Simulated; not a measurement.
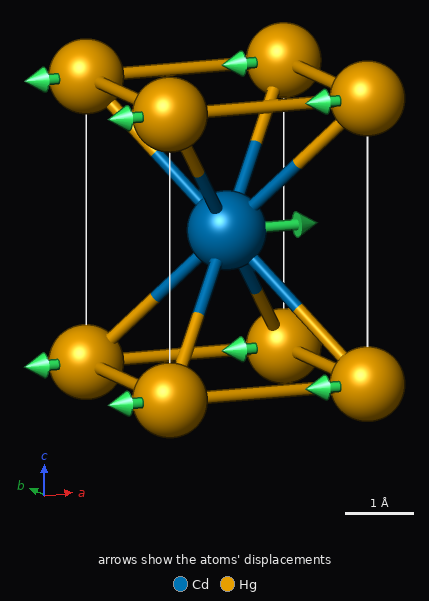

One vibrational mode of a crystal of CdHg (a generated structure) at the zone centre. The green arrows give the relative displacements of the atoms. Style: ball-and-stick. Shown: the cell of the calculation, slightly off an axis.

Method: DFT PBEsol, scalar-relativistic, plane waves, PAW.

Input
```yaml
crystal:
  lattice:
    - [3.1719846704, 0.0, 0.0]
    - [0.0, 3.1719846704, 0.0]
    - [0.0, 0.0, 4.3056807722]
  atoms:
    - { symbol: Cd, position: [0.5, 0.5, 0.5] }
    - { symbol: Hg, position: [0.0, 0.0, 0.0] }
basis:
  ecutwfc: 420
kpoints:
  mp_grid: { grid: [14, 14, 10] }
hamiltonian:
  xc: pbesol
scf:
  occupations: { method: fermi_dirac, width: 0.15 }
output:
  eigenvalues: true
phonons:
  method: dfpt
  eigenvectors: true
```

The frequencies depend somewhat on the k-mesh and the smearing.

Describe the mode and give its frequency.

Answer. This is the E_u mode (doubly degenerate; one member of the set is drawn) at 6.8 meV, the lowest optical level, infrared-active by symmetry. The Cd sublattice moves against the Hg sublattice, along a; the kinetic energy is shared as Cd 64 %, Hg 36 %. In this calculation the crystal has no gap, so free carriers would screen its infrared response.

Timing: the PBEsol phonon run behind this took 2 min (wall time) on one thread (processor not recorded). The program was a development build.
